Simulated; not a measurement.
```
Ca Ti F
1.0
     3.08088    0.00000    0.00000
     0.00000    6.69129    0.00000
     0.00000    0.00000   10.93888
Ca Ti F
2 2 12
Direct
  0.50000 0.00000 0.48624
  0.50000 0.50000 0.98624
  0.00000 0.00000 0.01568
  0.00000 0.50000 0.51568
  0.00000 0.73242 0.08156
  0.00000 0.23242 0.58156
  0.00000 0.26758 0.08156
  0.00000 0.76758 0.58156
  0.00000 0.00000 0.35802
  0.00000 0.50000 0.85802
  0.50000 0.33959 0.42549
  0.50000 0.83959 0.92549
  0.50000 0.66041 0.42549
  0.50000 0.16041 0.92549
  0.50000 0.00000 0.12597
  0.50000 0.50000 0.62597
```

Space group Amm2; a cell that goes back to a database of computed crystals (as listed there, or changed since), not necessarily the ambient phase; started from the LaYMg6-38 prototype, which need not be the ambient phase; computed without spin polarisation.

Method: DFT, PBEsol, plane waves, PAW.

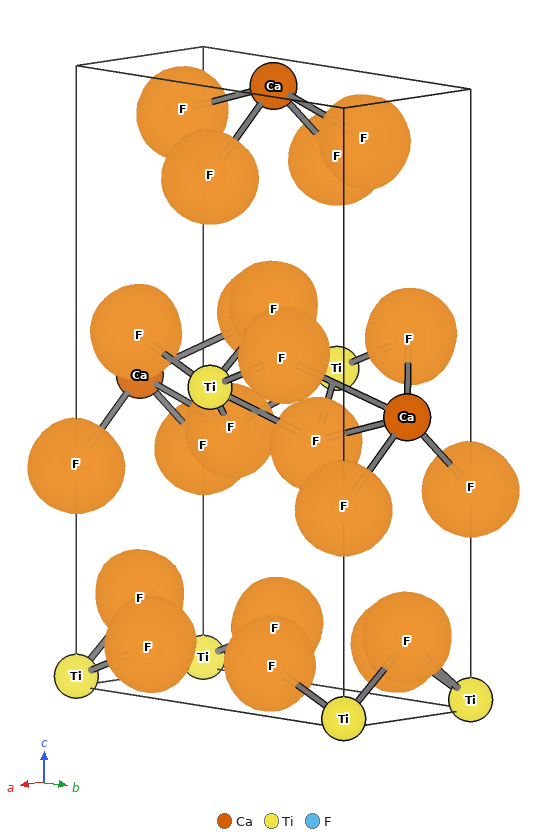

CaTiF6. Isosurface of the electron localisation function at 0.7 (orange), seen at an oblique angle. Only the valence region is drawn (cores and ρ < 0.01 e/Å³ removed). Sticks mark near contacts.

> What do the ELF domains correspond to?

At this value the surface marks out twelve regions wrapped around F (the valence shell of each), counted in one cell of 16 atoms. Any copies at cell faces, edges or corners count once.

Values along some short contacts:
Ti–F (1.93 Å): the ELF peaks at about 0.80 in the valence shell of F, 0.6 Å from its nucleus, and is about 0.20 at the midpoint: no shared electron pair shows on this line. Ca–F (2.08 Å): the ELF peaks at about 0.80 in the valence shell of F, 0.6 Å from its nucleus, and drops to about 0.10 between the two atoms: a largely ionic contact.

> Does the calculation give a band gap?

It is gapped, with a Kohn–Sham gap of 2.1 eV at the computed k-points, an upper bound to the gap of this method.

Timing: the PBEsol relaxation behind this (8 atoms in its input) needed 2.7 min of wall time on 4 threads of Arm Neoverse V1, with a peak memory of 0.59 GiB. The command was `dft run input.yaml --threads 4 --pin off --max-ram 4608MiB --backend cpu --events-out ev --progress --plain --runs-dir out`. The host was shared with other jobs. The program was a development build.
